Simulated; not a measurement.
Structure (in its standard cell), the end point of a relaxation with DFT, PAW plane waves, pbe+U; the starting structure was generated, so it need not be a known form of this composition:

```
Os O Ca
1.0
     3.95674    0.00000    0.00000
     0.00000    3.95674    0.00000
     0.00000    0.00000    3.95674
Os O Ca
1 3 1
Direct
  0.00000 0.00000 0.00000
  0.50000 0.00000 0.00000
  0.00000 0.50000 0.00000
  0.00000 0.00000 0.50000
  0.50000 0.50000 0.50000
```

### What does the kinematic electron diffraction pattern along [211] look like at 200 kV (B = 0.5 Å²)?

The spots form a rectangular net whose two shortest vectors correspond to d = 2.80 Å and 2.28 Å, 90.0° apart. They are 0 -1 1 and -1 1 1 (weak). The pattern has symmetry 2mm. Reflections such as 1 -3 1, 1 1 -3 are allowed by the space group alone, but for these atoms absent or too weak to see.

Strongest reflections with d > 0.86 Å, one of each family (|F|² from tabulated Gaussian fits of the electron scattering factors, times a small damping for the curvature of the Ewald sphere):

```
    hkl  d (Å)  I (strongest = 100)
 0 1 -1  2.798                  100
 0 2 -2  1.399                   69
2 -2 -2  1.142                   40
 2 0 -4  0.885                   17
 1 0 -2  1.770                   16
2 -1 -3  1.057                   12
```

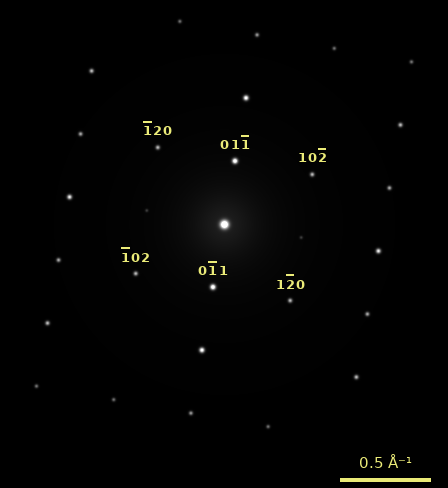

Calculated pattern, seen from the source side with [211] pointing towards the source.

The run behind this (5 atoms in its input) took 36 s of wall time on 2 threads (processor not recorded). The command was `dft run input.yaml --threads 2 --pin off --max-ram 4096MiB --backend cpu --events-out ev --progress --plain --runs-dir out`. The program was a development build.
